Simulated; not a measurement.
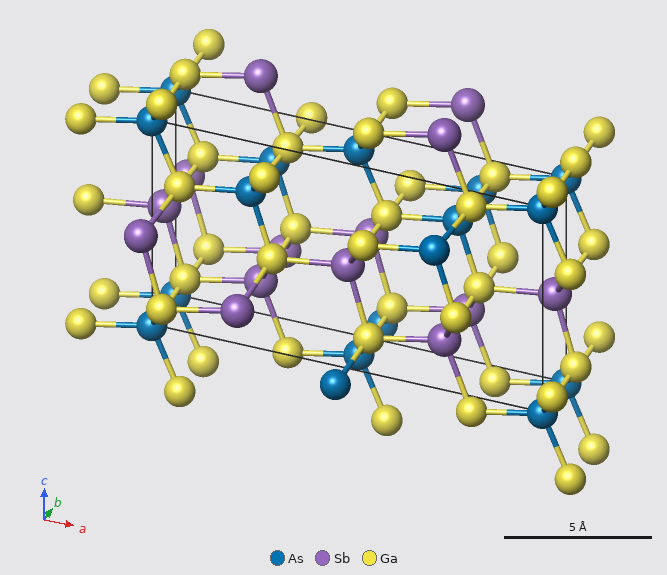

We look at a ball-and-stick model of the crystal slightly off an axis. Thin lines show the conventional unit cell, with boundary atoms drawn in all their periodic places. Bonded neighbours in the next cells are drawn too.

Ga$_{2}$SbAs, space group Cm (No. 8), a = 13.81 Å, b = 4.18 Å, c = 7.23 Å, α = 90.00°, β = 100.10°, γ = 90.00°.

The numbers come from difference of finished runs, DFT, HSE06, plane waves, PAW, using cutoff 420 eV.

### What is the band gap, if any?

A semiconductor at this level, with a gap of 0.79 eV.

The cell started as a structure type filled with these elements by a generator (whether the compound takes this form wasn't checked). Earlier steps of the study may have refined or changed the cell and positions. It went into a calculation with the program.
